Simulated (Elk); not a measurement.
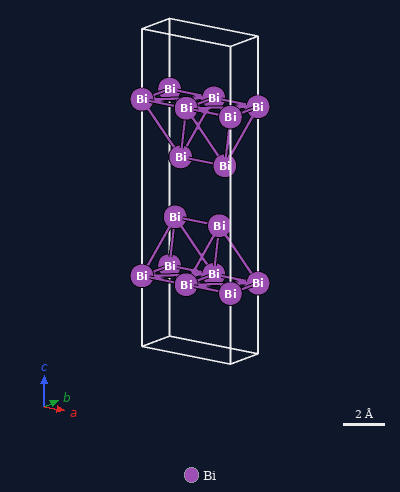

Figure 1. The input geometry (ball-and-stick view of the 2 × 1 repeat of the cell, with the vacuum cut short, seen slightly off an axis).

## Run report: Bi, single-point calculation

- system: Bi (slab, 4 atoms in the cell)
- method: DFT, PBE, all-electron APW+lo, Dirac cores, scalar-relativistic bands, no spin polarisation (Elk 11.2.3 (patched build))

It belongs to a series of runs on one base structure; here: base; settings varied at random: nempty 4, nrmtscf 2.

## Standard output
```
┌─────────────────────────────────┐
│ Elk code version 11.2.3 started │
└─────────────────────────────────┘

┌──────────────────┐
│ Current task : 0 │
└──────────────────┘

Warning(gndstate): core states of species 1 leak from the muffin-tin :   0.7020974137E-03

┌──────────────────┐
│ Elk code stopped │
└──────────────────┘
```

## INFO.OUT (set-up, first and last loops)
```
┌─────────────────────────┐
│ Elk code version 11.2.3 │
└─────────────────────────┘

All units are atomic (Hartree, Bohr, etc.)

┌─────────────────────────────────────────────────┐
│ Ground-state run starting from atomic densities │
└─────────────────────────────────────────────────┘

Lattice vectors :
   6.712280638     -0.6000000000E-10   0.000000000
  -3.356140319       5.813005550       0.000000000
   0.000000000       0.000000000       41.00819074

Reciprocal lattice vectors :
  0.9360730944      0.5404420530      -0.000000000
  0.9661849654E-11   1.080884106      -0.000000000
  -0.000000000      -0.000000000      0.1532178132

Unit cell volume      :    1600.079099
Brillouin zone volume :   0.1550237195

Muffin-tin inner radius fraction :   0.1000000000E-01

Nuclei treated as point charges

Species : 1 (Bi)
 parameters loaded from : Bi.in
 name : bismuth
 nuclear charge    :   -83.00000000
 electronic charge :    83.00000000
 atomic mass :    380947.9285
 muffin-tin radius :    2.790000000
 number of radial points in muffin-tin :   1397
 inner part over the whole radius :   0.9644363839E-02
 number on inner part of muffin-tin    :   1017
 approximate nuclear radius :   0.1052171418E-03
 number of mesh points to nuclear radius :    563
 atomic positions (lattice), magnetic fields (Cartesian) :
  1 :   0.00000000  0.00000000  0.29831566    0.00000000  0.00000000  0.00000000
  2 :   0.33333333 -0.33333333  0.42422071    0.00000000  0.00000000  0.00000000
  3 :  -0.33333333  0.33333333 -0.42422071    0.00000000  0.00000000  0.00000000
  4 :   0.00000000  0.00000000 -0.29831566    0.00000000  0.00000000  0.00000000

Total number of atoms per unit cell :    4
Total muffin-tin volume :    363.8825341
 ratio of muffin-tin to unit cell volume :   0.2274153410

Spin treatment :
 spin-unpolarised

Number of Bravais lattice symmetries :   24
Number of crystal symmetries         :   12
Crystal has inversion symmetry
Real symmetric eigensolver will be used

k-point grid :     10    10     1
k-point offset :    0.000000000       0.000000000       0.000000000
k-point set is reduced with full crystal symmetry group
Total number of k-points :       14

Muffin-tin radius times maximum |G+k| :    7.000000000
 using average radius
Maximum |G+k| for APW functions       :    2.508960573
Maximum (1/2)|G+k|²                   :    3.147441580
Maximum |G| for potential and density :    12.00000000
Constant for pseudocharge density :    8
 order of it for each species :   15
 order of it for pair densities of each species (exact exchange by exxq0 0: 15) :   10
Radial integration step length :    4

G-vector grid sizes :     27    27   160
Number of G-vectors :    46639

Maximum angular momentum used for
 APW functions            :    8
 outer part of muffin-tin :    6
 inner part of muffin-tin :    3

Total nuclear charge    :   -332.0000000
Total core charge       :    272.0000000
Total valence charge    :    60.00000000
Total excess charge     :    0.000000000
Total electronic charge :    332.0000000

Effective Wigner radius, rₛ :    1.047863999

Number of empty states         :     16
Total number of valence states :     47
Total number of core states    :    272

Third-order local-orbitals added for an l without core states : T
Total number of local-orbitals :     60

Exchange-correlation functional :     20     0     0
 Perdew-Burke-Ernzerhof, Phys. Rev. Lett. 77, 3865 (1996)
 gradient requirement :    1
 generalised gradient approximation (GGA)

Smearing type :    3
 Fermi-Dirac
Smearing width :   0.1840000000E-02
Effective electronic temperature (K) :    581.0260456

Mixing type :    3
 Broyden mixing, J. Phys. A: Math. Gen. 17, L317 (1984)

Kohn-Sham potential initialised from atomic data

┌──────────────────────────────┐
│ Self-consistent loop started │
└──────────────────────────────┘

┌─────────────────┐
│ Loop number : 1 │
└─────────────────┘

Energies :
 Fermi                       :    -0.21357625509549E-01
 sum of occupied eigenvalues :     -53580.530033727
 electron kinetic            :      100984.09876312
 core electron kinetic       :      100395.21638653
 Coulomb                     :     -185716.84978649
 Coulomb potential           :     -152448.53169435
 nuclear-nuclear             :      6929.5182152927
 electron-nuclear            :     -232901.94348157
 Hartree                     :      40255.575479785
 Madelung                    :     -109492.58393932
 xc potential                :     -2116.0971025038
 exchange                    :     -1574.2352063040
 correlation                 :     -20.475128405628
 electron entropic           :    -0.10707859210915E-02
 total energy                :     -86327.462428861

Charges :
 core                        :    272.0000000
 valence                     :    60.00000000
 interstitial                :    7.924943519
 muffin-tins (core leakage)
  species : 1 (Bi)
   atom 1                    :    80.99763038     (  0.7235207353E-03)
   atom 2                    :    81.03989786     (  0.7258898099E-03)
   atom 3                    :    81.03989786     (  0.7258898099E-03)
   atom 4                    :    80.99763038     (  0.7235207353E-03)
 total in muffin-tins        :    324.0750565
 total calculated charge     :    331.9969234
 total charge                :    332.0000000
 error                       :   0.3076606346E-02

┌─────────────────┐
│ Loop number : 2 │
└─────────────────┘

Energies :
 Fermi                       :    -0.20330331420536E-01
 sum of occupied eigenvalues :     -53580.265432185
 electron kinetic            :      100984.49986086
 core electron kinetic       :      100395.47119836
 Coulomb                     :     -185716.88722086
 Coulomb potential           :     -152449.79205914
 nuclear-nuclear             :      6929.5182152927
 electron-nuclear            :     -232900.75515501
 Hartree                     :      40254.349718855
 Madelung                    :     -109491.99119129
 xc potential                :     -2114.9732339010
 exchange                    :     -1574.2377459561
 correlation                 :     -20.475018207763
 electron entropic           :    -0.10836847636288E-02
 total energy                :     -86327.101207848

Charges :
 core                        :    272.0000000
 valence                     :    60.00000000
 interstitial                :    7.923830441
 muffin-tins (core leakage)
  species : 1 (Bi)
   atom 1                    :    81.00181738     (  0.7231731501E-03)
   atom 2                    :    81.03626740     (  0.7255611580E-03)
   atom 3                    :    81.03626740     (  0.7255611580E-03)
   atom 4                    :    81.00181738     (  0.7231731501E-03)
 total in muffin-tins        :    324.0761696
 total calculated charge     :    331.9969250
 total charge                :    332.0000000
 error                       :   0.3075018428E-02

RMS change in Kohn-Sham potential (target) :   0.1684310678     (  0.1000000000E-05)
Absolute change in total energy (target)   :   0.3612210136     (  0.1000000000E-04)

[... loops left out ...]

┌──────────────────┐
│ Loop number : 18 │
└──────────────────┘

Energies :
 Fermi                       :     0.60910188363873E-01
 sum of occupied eigenvalues :     -53557.052267415
 electron kinetic            :      100985.28186766
 core electron kinetic       :      100392.29070268
 Coulomb                     :     -185716.59838321
 Coulomb potential           :     -152454.81411352
 nuclear-nuclear             :      6929.5182152927
 electron-nuclear            :     -232894.92451541
 Hartree                     :      40248.807916902
 Madelung                    :     -109489.19132645
 xc potential                :     -2087.5200215558
 exchange                    :     -1574.3717366429
 correlation                 :     -20.472607636107
 electron entropic           :    -0.12669965466880E-02
 total energy                :     -86326.162126828

Charges :
 core                        :    272.0000000
 valence                     :    60.00000000
 interstitial                :    7.762123237
 muffin-tins (core leakage)
  species : 1 (Bi)
   atom 1                    :    81.05859679     (  0.7018510353E-03)
   atom 2                    :    81.06034159     (  0.7020974065E-03)
   atom 3                    :    81.06034159     (  0.7020974065E-03)
   atom 4                    :    81.05859679     (  0.7018510353E-03)
 total in muffin-tins        :    324.2378768
 total calculated charge     :    331.9970372
 total charge                :    332.0000000
 error                       :   0.2962756807E-02

RMS change in Kohn-Sham potential (target) :   0.1722417772E-07 (  0.1000000000E-05)
Absolute change in total energy (target)   :   0.6008325727E-05 (  0.1000000000E-04)

Convergence targets achieved

┌──────────────────┐
│ Loop number : 19 │
└──────────────────┘

Energies :
 Fermi                       :     0.60910184972367E-01
 sum of occupied eigenvalues :     -53557.052268176
 electron kinetic            :      100985.28186643
 core electron kinetic       :      100392.29070135
 Coulomb                     :     -185716.59838233
 Coulomb potential           :     -152454.81411525
 nuclear-nuclear             :      6929.5182152927
 electron-nuclear            :     -232894.92451180
 Hartree                     :      40248.807914181
 Madelung                    :     -109489.19132470
 xc potential                :     -2087.5200193592
 exchange                    :     -1574.3717366231
 correlation                 :     -20.472607637844
 electron entropic           :    -0.12669964591968E-02
 total energy                :     -86326.162127153

Charges :
 core                        :    272.0000000
 valence                     :    60.00000000
 interstitial                :    7.762123338
 muffin-tins (core leakage)
  species : 1 (Bi)
   atom 1                    :    81.05859677     (  0.7018510380E-03)
   atom 2                    :    81.06034156     (  0.7020974137E-03)
   atom 3                    :    81.06034156     (  0.7020974137E-03)
   atom 4                    :    81.05859677     (  0.7018510380E-03)
 total in muffin-tins        :    324.2378767
 total calculated charge     :    331.9970372
 total charge                :    332.0000000
 error                       :   0.2962756823E-02

┌──────────────────────────────┐
│ Self-consistent loop stopped │
└──────────────────────────────┘

Warning : core states of species 1 leak from the muffin-tin :   0.7020974137E-03

Wrote STATE.OUT
```

## File EVALCORE.OUT
```
Species :    1 (Bi), atom :    1
 n =  1, l =  0, k =  1 :   -3326.444736
 n =  2, l =  0, k =  1 :   -596.9462175
 n =  2, l =  1, k =  1 :   -573.4341272
 n =  2, l =  1, k =  2 :   -488.1672333
 n =  3, l =  0, k =  1 :   -143.9126865
 n =  3, l =  1, k =  1 :   -133.3102902
 n =  3, l =  1, k =  2 :   -114.2177942
 n =  3, l =  2, k =  2 :   -96.88933861
 n =  3, l =  2, k =  3 :   -92.84285620
 n =  4, l =  0, k =  1 :   -32.86504209
 n =  4, l =  1, k =  1 :   -28.25768879
 n =  4, l =  1, k =  2 :   -23.55263833
 n =  4, l =  2, k =  2 :   -16.07213313
 n =  4, l =  2, k =  3 :   -15.19420046
 n =  4, l =  3, k =  3 :   -5.487569602
 n =  4, l =  3, k =  4 :   -5.285790090
 n =  5, l =  0, k =  1 :   -5.566207551
 n =  5, l =  1, k =  1 :   -3.970641494
 n =  5, l =  1, k =  2 :   -3.064981778

Species :    1 (Bi), atom :    2
 n =  1, l =  0, k =  1 :   -3326.446571
 n =  2, l =  0, k =  1 :   -596.9480007
 n =  2, l =  1, k =  1 :   -573.4359204
 n =  2, l =  1, k =  2 :   -488.1690200
 n =  3, l =  0, k =  1 :   -143.9144813
 n =  3, l =  1, k =  1 :   -133.3120847
 n =  3, l =  1, k =  2 :   -114.2195906
 n =  3, l =  2, k =  2 :   -96.89112737
 n =  3, l =  2, k =  3 :   -92.84464573
 n =  4, l =  0, k =  1 :   -32.86685992
 n =  4, l =  1, k =  1 :   -28.25950714
 n =  4, l =  1, k =  2 :   -23.55446103
 n =  4, l =  2, k =  2 :   -16.07395579
 n =  4, l =  2, k =  3 :   -15.19602457
 n =  4, l =  3, k =  3 :   -5.489397177
 n =  4, l =  3, k =  4 :   -5.287618611
 n =  5, l =  0, k =  1 :   -5.568121002
 n =  5, l =  1, k =  1 :   -3.972581308
 n =  5, l =  1, k =  2 :   -3.066965977

Species :    1 (Bi), atom :    3
 n =  1, l =  0, k =  1 :   -3326.446571
 n =  2, l =  0, k =  1 :   -596.9480007
 n =  2, l =  1, k =  1 :   -573.4359204
 n =  2, l =  1, k =  2 :   -488.1690200
 n =  3, l =  0, k =  1 :   -143.9144813
 n =  3, l =  1, k =  1 :   -133.3120847
 n =  3, l =  1, k =  2 :   -114.2195906
 n =  3, l =  2, k =  2 :   -96.89112737
 n =  3, l =  2, k =  3 :   -92.84464573
 n =  4, l =  0, k =  1 :   -32.86685992
 n =  4, l =  1, k =  1 :   -28.25950714
 n =  4, l =  1, k =  2 :   -23.55446103
 n =  4, l =  2, k =  2 :   -16.07395579
 n =  4, l =  2, k =  3 :   -15.19602457
 n =  4, l =  3, k =  3 :   -5.489397177
 n =  4, l =  3, k =  4 :   -5.287618611
 n =  5, l =  0, k =  1 :   -5.568121002
 n =  5, l =  1, k =  1 :   -3.972581308
 n =  5, l =  1, k =  2 :   -3.066965977

Species :    1 (Bi), atom :    4
 n =  1, l =  0, k =  1 :   -3326.444736
 n =  2, l =  0, k =  1 :   -596.9462175
 n =  2, l =  1, k =  1 :   -573.4341272
 n =  2, l =  1, k =  2 :   -488.1672333
 n =  3, l =  0, k =  1 :   -143.9126865
 n =  3, l =  1, k =  1 :   -133.3102902
 n =  3, l =  1, k =  2 :   -114.2177942
 n =  3, l =  2, k =  2 :   -96.88933861
 n =  3, l =  2, k =  3 :   -92.84285620
 n =  4, l =  0, k =  1 :   -32.86504209
 n =  4, l =  1, k =  1 :   -28.25768879
 n =  4, l =  1, k =  2 :   -23.55263833
 n =  4, l =  2, k =  2 :   -16.07213313
 n =  4, l =  2, k =  3 :   -15.19420046
 n =  4, l =  3, k =  3 :   -5.487569602
 n =  4, l =  3, k =  4 :   -5.285790090
 n =  5, l =  0, k =  1 :   -5.566207551
 n =  5, l =  1, k =  1 :   -3.970641494
 n =  5, l =  1, k =  2 :   -3.064981778
```

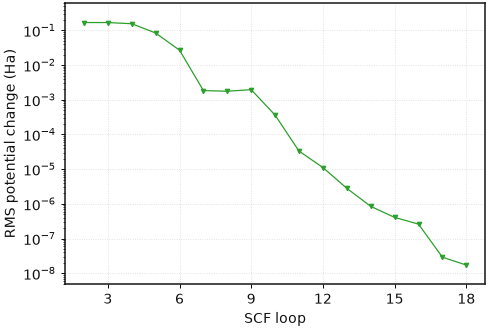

Figure 2. Convergence of the self-consistent field: RMS potential change against the SCF loop. The residual falls almost steadily, with no more than small rises.

This output came from the following input.

## Input file (elk.in)
```
tasks
  0

xctype
  20

rgkmax
  7.0

gmaxvr
  12.0

lmaxapw
  8

lmaxo
  6

lmaxi
  3

nrmtscf
  2

nempty
  4

epspot
  1e-06

epsengy
  1e-05

maxscl
  120

lradstp
  4

swidth
  0.00184

tshift
  .false.

sppath
  './'

avec
  6.71228063816 -0.00000000006 0.00000000000
  -3.35614031902 5.81300554999 0.00000000000
  0.00000000000 0.00000000000 41.00819074005

atoms
  1
  'Bi.in'
  4
  -0.000000000000 0.000000000000 0.298315661556   0.000 0.000 0.000
  0.333333333333 0.666666666667 0.424220708381   0.000 0.000 0.000
  0.666666666667 0.333333333333 0.575779290607   0.000 0.000 0.000
  -0.000000000000 0.000000000000 0.701684338656   0.000 0.000 0.000

ngridk
  10 10 1
```

## Species file Bi.in
```
 'Bi'                                       : spsymb
 'bismuth'                                  : spname
  -83.0000                                  : spzn
   380947.9285                              : spmass
  0.219529E-06    2.7900    49.7254    700    : rminsp, rmt, rmaxsp, nrmt
  24                                        : nstsp
   1   0   1   2.00000  T                   : nsp, lsp, ksp, occsp, spcore
   2   0   1   2.00000  T
   2   1   1   2.00000  T
   2   1   2   4.00000  T
   3   0   1   2.00000  T
   3   1   1   2.00000  T
   3   1   2   4.00000  T
   3   2   2   4.00000  T
   3   2   3   6.00000  T
   4   0   1   2.00000  T
   4   1   1   2.00000  T
   4   1   2   4.00000  T
   4   2   2   4.00000  T
   4   2   3   6.00000  T
   4   3   3   6.00000  T
   4   3   4   8.00000  T
   5   0   1   2.00000  T
   5   1   1   2.00000  T
   5   1   2   4.00000  T
   5   2   2   4.00000  F
   5   2   3   6.00000  F
   6   0   1   2.00000  F
   6   1   1   1.00000  F
   6   1   2   2.00000  F
   1                                        : apword
    0.1500   0  F                           : apwe0, apwdm, apwve
   0                                        : nlx
   5                                        : nlorb
   0   2                                    : lorbl, lorbord
    0.1500   0  F                           : lorbe0, lorbdm, lorbve
    0.1500   1  F
   1   2                                    : lorbl, lorbord
    0.1500   0  F                           : lorbe0, lorbdm, lorbve
    0.1500   1  F
   2   2                                    : lorbl, lorbord
    0.1500   0  F                           : lorbe0, lorbdm, lorbve
    0.1500   1  F
   2   2                                    : lorbl, lorbord
    0.1500   0  F                           : lorbe0, lorbdm, lorbve
   -0.9498   0  T
   0   2                                    : lorbl, lorbord
    0.1500   0  F                           : lorbe0, lorbdm, lorbve
   -0.5393   0  T
```

Command:
```bash
OMP_NUM_THREADS=2 elk
```

## Key numbers

| quantity | value |
| --- | --- |
| outcome | converged |
| total energy | −86326.162127 hartree |
| Fermi energy | 0.060910 hartree |
| hardware | 2 threads of Arm Neoverse V1, 24 GiB of memory available, shared host |
| wall time | 23 s (CPU time 41 s) |
| peak memory | 0.14 GiB |

Settings chosen away from the usual ones: base; settings drawn wide: nempty 4, nrmtscf 2. The program warns: core states of species 1 leak from the muffin-tin. Spin–orbit coupling is left out, which matters for Bi.
